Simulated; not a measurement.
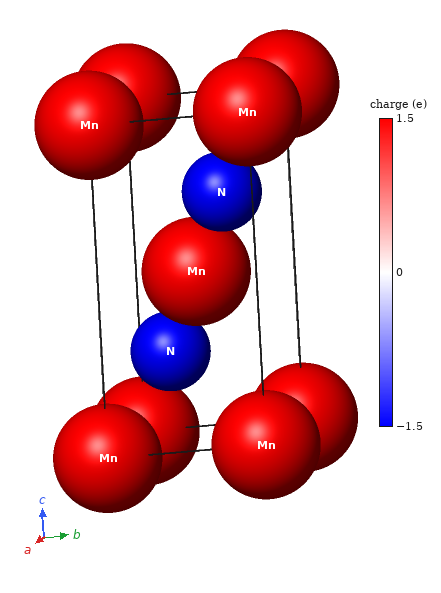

Structure drawing (spheres-only), viewed slightly off an axis. Atoms at the boundary of the cell (the run's own, in a reduced setting) (the box) are drawn once for each face, edge or corner they touch. The atoms of this MnN cell are coloured by their Bader charge.

Level of theory: DFT, PAW plane waves, PBE+U. Settings were plane waves up to 420 eV, k-points about 0.36 Å⁻¹ apart, Fermi-Dirac smearing of 0.1 eV, U_eff = 3.06 eV on Mn d, collinear spins. The state is ferromagnetic. The pressure of the cell is 20 GPa.

### Summarise the charge transfer.

Most positive: Mn; most negative: N. Charges: about Mn +1.5 e; N -1.5 e.

Provenance: a generated cell, made by putting these elements into a known structure type (the compound may or may not exist in this form); not relaxed. It was the input of a calculation with the program.

At this level of theory the cell isn't at rest (compressed, at 20 GPa), so its distances can differ from those at equilibrium, the more so the softer the solid, and its magnetic state may change on relaxation.

The run behind this (4 atoms in its input) took 1.7 min of wall time on one thread (processor not recorded). The program was a development build.
